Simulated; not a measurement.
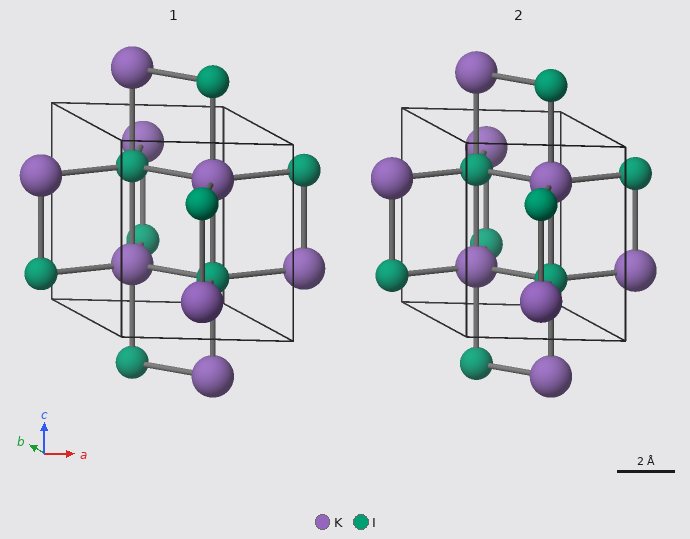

Two geometries of solid KI (built on the h-MgO (five-fold) type), drawn at one scale. One is the start of a relaxation, the other its converged end. Style: ball-and-stick. Shown: the cell of the calculation, slightly off an axis.

Theory: DFT, PBE, plane waves, PAW. Settings: plane-wave cutoff 420 eV; k-point mesh 6 × 6 × 4; occupations fermi dirac; smearing width 0.02 eV; no spin polarisation; cell and atoms relaxed; force threshold 0.005 eV/Å.

Q: Which one is relaxed?

A: Structure 1 is the relaxed one. After 3 accepted moves (4 points after the start) the energy has fallen by 59.7 meV per atom. All forces vanish by symmetry, so only the cell relaxes. The pressure goes from 2.13 to −0.01 GPa. The SCF was repeated once at an unchanged geometry on a basis and grid sized afresh for the cell, which shifted the energy by 0.4 meV per atom at most. The atoms keep their places relative to the cell (all moves are under 0.005 Å). The volume changes by +18.4 %, with a = b 5.632 → 6.088 Å (+8.1 %), c 7.039 → 7.128 Å (+1.3 %). Near-neighbour distances that change, for instance: I–K 3.251 → 3.515 Å, I–K 3.520 → 3.564 Å. The space group stays P6_3/mmc (No. 194). The run took 24 s on 2 threads of Intel(R) Xeon(R) Processor @ 2.70GHz, on a shared host, peak memory 0.57 GiB.
